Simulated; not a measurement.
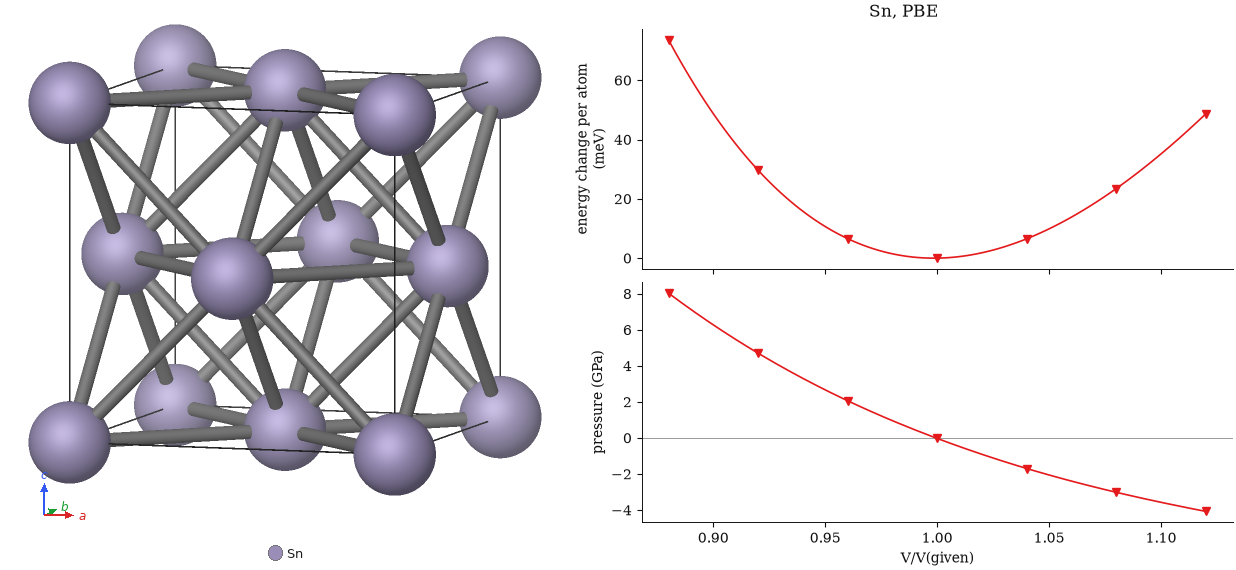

How it was computed, with an electronic-structure code: plane-wave DFT, scalar-relativistic PAW made under PBE with cores redone for the functional, no dispersion; the given relaxed cell is scaled uniformly, energy at zero smearing counts from the unscaled cell, pressure at the given Fermi-Dirac smearing is positive in compression. Level: PBE, no spin polarisation.

- wave cutoff: 420 eV
- smearing width: 0.1 eV
- k mesh: 18×18×18

Structure:
```cif
data_structure
_symmetry_space_group_name_H-M 'P 1'
_symmetry_Int_Tables_number 1
_cell_length_a 3.4099
_cell_length_b 3.4099
_cell_length_c 3.4099
_cell_angle_alpha 60.000
_cell_angle_beta 60.000
_cell_angle_gamma 60.000
_cell_volume 28.03
loop_
_atom_site_label
_atom_site_type_symbol
_atom_site_fract_x
_atom_site_fract_y
_atom_site_fract_z
_atom_site_occupancy
Sn1 Sn 0.00000 0.00000 0.00000 1
```

Figure. Energy change per atom and pressure against V/V(given) for Sn, space group Fm-3m (No. 225). The conventional cell is drawn beside the plot.

V(given) is 28.03 Å³/atom.

A third-order Birch–Murnaghan fit gives V0 = 27.99 Å³/atom, B0 = 46.9 GPa and B′ = 4.7. The energy change per atom is 73.59 meV at V/V(given) 0.88 and 48.68 meV at 1.12; the lowest computed point is at V/V(given) 1.00 (0.00 meV), and no other minimum shows. The pressure falls from 8.03 GPa at V/V(given) 0.88 to −4.08 GPa at 1.12, and changes sign near 1.00.

Time and hardware: 7 timed runs behind this (PBE equation of state) took 4.6 to 6.3 s of wall time each (median 5.2 s), on one thread (processor not recorded). The program was a development build.
